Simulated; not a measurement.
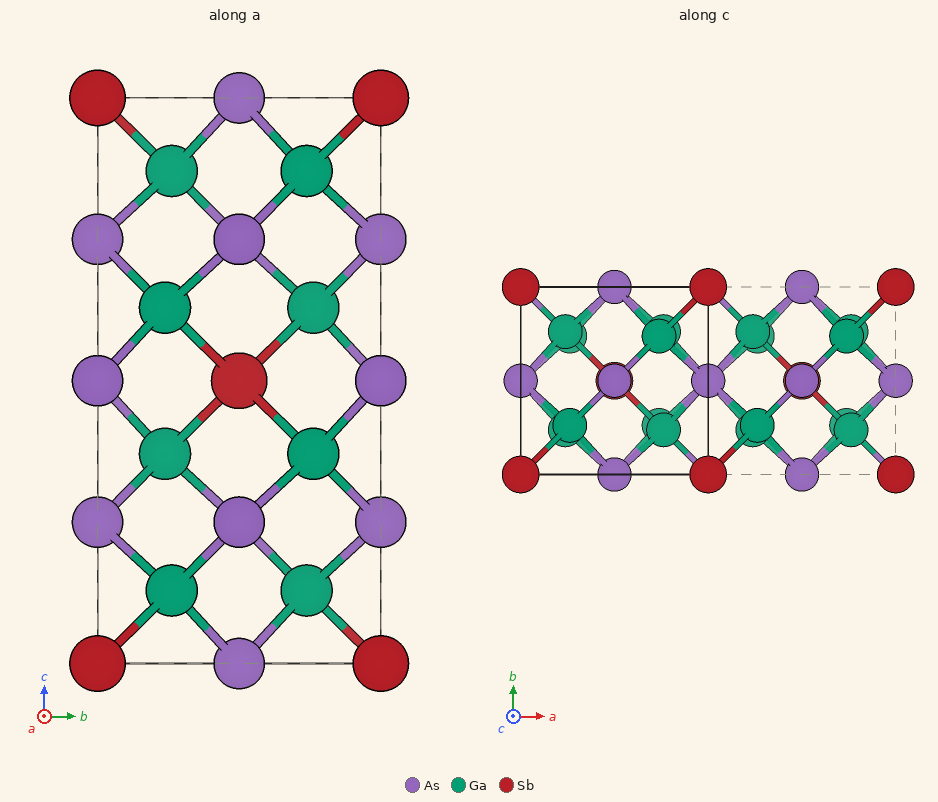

Crystal structure, ball-and-stick style, seen along the a axis and along the c axis. The drawing covers 2×1×1 cells, and the solid lines enclose one conventional unit cell.

Ga4SbAs3, space group I-42m (No. 121), a = 5.79 Å, b = 5.79 Å, c = 11.56 Å, α = 90.00°, β = 90.00°, γ = 90.00°.

Electronic-structure method: difference of finished runs, DFT, r2SCAN, plane waves, PAW. Parameters: E_cut = 500 eV.

### What is the band gap, if any?

A semiconductor at this level, with a gap of 0.64 eV.

Provenance: a structure type filled with these elements by a generator (whether the compound takes this form wasn't checked). Earlier steps of the study, as a rule a relaxation of our own, may have changed the cell and positions, so they can lie some per cent off the listed ones. It was run through an electronic-structure code as a DFT input.
